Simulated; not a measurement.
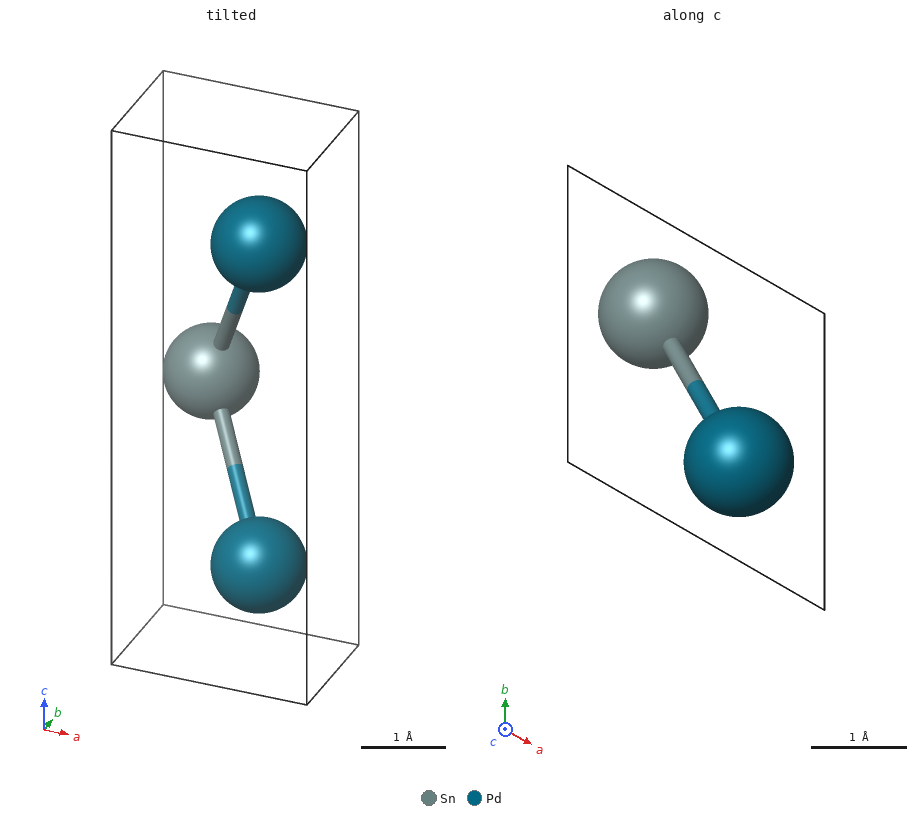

We look at a ball-and-stick model of the crystal slightly off an axis and along the c axis. Thin lines show the conventional unit cell, with boundary atoms drawn in all their periodic places. Cell: a = 3.12 Å, b = 3.12 Å, c = 6.57 Å, α = 90.00°, β = 90.00°, γ = 120.00°.

The structure was taken from a structure type filled with these elements by a generator (whether the compound takes this form wasn't checked). Earlier steps of the study, as a rule a relaxation of our own, may have changed the cell and positions, so they can lie some per cent off the listed ones. It was run through an electronic-structure code as a DFT input.

Q: Explain the picture.

A: The material is SnPd2. The structure has P-6m2 (No. 187) symmetry and a primitive hexagonal lattice. One cell contains 1 Sn, 2 Pd, 3 atoms in all. Each Sn has six Pd in a distorted trigonal prismatic arrangement at about 2.7 Å. Each Pd has three Sn and one Pd (about 2.7 Å to Sn, 2.6 Å to Pd). The bonds build a three-dimensional framework.

Calculation details: unnamed code, DFT PBE+D3(BJ), scalar-relativistic, plane waves, PAW; E_cut = 420 eV, an 18×18×8 mesh of k-points, Gaussian smearing of 0.1 eV, no spin polarisation.

Q: Does it come out as a metal, or with a gap?

A: A metal: bands cross the Fermi level.

Q: What are the atomic charges by Bader's partition?

A: Sn +0.65 e; Pd -0.33 e.

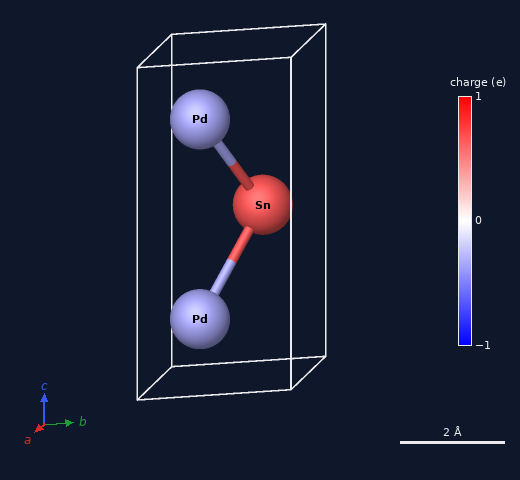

The atoms coloured by those charges. The run's cell of 3 atoms is drawn.

Q: Can this geometry be taken as optimised?

A: Yes. All forces vanish to within 0.01 eV/Å. The pressure is 0.0 GPa, close to zero.

Cost: the PBE+D3(BJ) single point behind this (3 atoms in its input) took 67 s (wall time) on one thread of Intel Xeon at 2.7 GHz, with a peak memory of 0.63 GiB. Command: `dft run input.yaml --threads 1 --pin off --max-ram 2560MiB --backend cpu --events-out ev --progress --plain --runs-dir out`. The host was shared with other jobs. The program was a development build.
